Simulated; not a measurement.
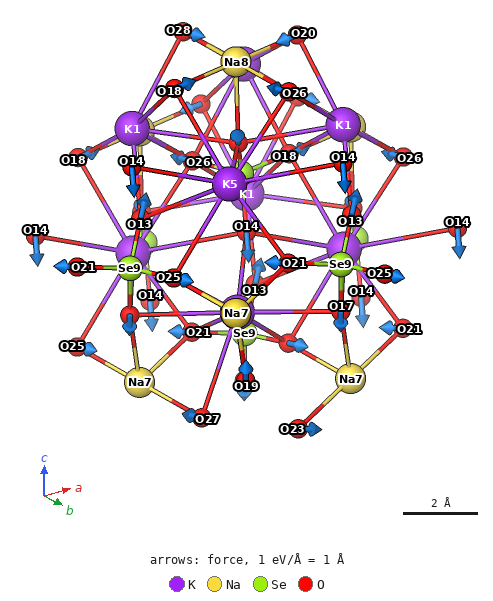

Starting geometry of a crystal of K3NaSe2O8 (a generated structure, set up in C2/c) with the computed forces as blue arrows. Style: ball-and-stick. Shown: the atoms within 5.8 Å of the atom that moves most (axes of the conventional cell (2 times the calculation's cell)), from a free direction. Lengths and directions refer to the drawn axes.

All numbers below come from DFT, PBE, plane-wave PAW, default files, scalar-relativistic.

Input file:
```yaml
crystal:
  lattice:
    - [5.0123294199, -2.893853248, 0.0]
    - [5.0123294199, 2.893853248, 0.0]
    - [0.0, 0.0, 14.8179886274]
  atoms:
    - { symbol: K, position: [0.6982368505, 0.6461914181, 0.411439648] }
    - { symbol: K, position: [0.3538085819, 0.3017631495, 0.088560352] }
    - { symbol: K, position: [0.3017631495, 0.3538085819, 0.588560352] }
    - { symbol: K, position: [0.6461914181, 0.6982368505, 0.911439648] }
    - { symbol: K, position: [0.0556234921, 0.9443765079, 0.25] }
    - { symbol: K, position: [0.9443765079, 0.0556234921, 0.75] }
    - { symbol: Na, position: [0.0, 0.0, 0.0] }
    - { symbol: Na, position: [0.0, 0.0, 0.5] }
    - { symbol: Se, position: [0.6808177704, 0.6439001315, 0.1360609297] }
    - { symbol: Se, position: [0.3560998685, 0.3191822296, 0.3639390703] }
    - { symbol: Se, position: [0.3191822296, 0.3560998685, 0.8639390703] }
    - { symbol: Se, position: [0.6439001315, 0.6808177704, 0.6360609297] }
    - { symbol: O, position: [0.6202777675, 0.7218508307, 0.2422092145] }
    - { symbol: O, position: [0.2781491693, 0.3797222325, 0.2577907855] }
    - { symbol: O, position: [0.3797222325, 0.2781491693, 0.7577907855] }
    - { symbol: O, position: [0.7218508307, 0.6202777675, 0.7422092145] }
    - { symbol: O, position: [0.3942625856, 0.7737843166, 0.0811942029] }
    - { symbol: O, position: [0.2262156834, 0.6057374144, 0.4188057971] }
    - { symbol: O, position: [0.6057374144, 0.2262156834, 0.9188057971] }
    - { symbol: O, position: [0.7737843166, 0.3942625856, 0.5811942029] }
    - { symbol: O, position: [0.8433672258, 0.319583807, 0.1188563048] }
    - { symbol: O, position: [0.680416193, 0.1566327742, 0.3811436952] }
    - { symbol: O, position: [0.1566327742, 0.680416193, 0.8811436952] }
    - { symbol: O, position: [0.319583807, 0.8433672258, 0.6188563048] }
    - { symbol: O, position: [0.8539821133, 0.7718455082, 0.0921399603] }
    - { symbol: O, position: [0.2281544918, 0.1460178867, 0.4078600397] }
    - { symbol: O, position: [0.1460178867, 0.2281544918, 0.9078600397] }
    - { symbol: O, position: [0.7718455082, 0.8539821133, 0.5921399603] }
kpoints:
  mp_grid: { grid: [4, 4, 2] }
scf:
  occupations: { method: fermi_dirac, width: 0.02 }
hamiltonian:
  xc: pbe
  pseudopotentials: { kind: paw }
output:
  forces: true
  stress: true
  populations: true
  efg:
    quadrupole_moments_barn: { K: 0.0603, Na: 0.104, O: -0.02558 }
    contact_densities: true
relax:
  f_tol: 0.02
  max_steps: 60
```

Run as
```bash
dft run input.yaml --threads 4 --pin off --max-ram 8192MiB --backend cpu --events-out ev --progress --plain --runs-dir out
```

**What follows when this structure is relaxed?**

It isn't relaxed: the largest force vector, on O atoms, is 0.87 eV/Å. The final displacements follow the starting forces only in part (cosine between the two patterns 0.40). Over 3 geometry steps the energy falls by 4.5 meV per atom. The largest force component goes from 0.84 to 0.016 eV/Å. The largest moves, 0.057 Å, are those of O13, O14, O15 and O16. O14 goes along [−1 −3 −3]. Largest moves by element: O 0.057 Å, K 0.047 Å, Se 0.028 Å. Na stays in place. The cell doesn't change. Near-neighbour distances that change, for instance: K5–O17 3.023 → 2.968 Å, K1–O28 3.051 → 3.006 Å, K1–Na8 3.541 → 3.517 Å, Se10–O18 1.652 → 1.672 Å. Bond angles that change, for instance: K1–O18–K1 170.9° → 173.0°, K1–O18–K3 87.8° → 85.7°, K5–O13–Se9 101.8° → 99.7°. The space group stays C2/c (No. 15).

Time and hardware: the run behind this (28 atoms in its input) took 32 s of wall time on 4 threads of Intel Xeon 6975P-C (Granite Rapids), with a peak memory of 1.9 GiB. The host was shared, and the program was a development build.
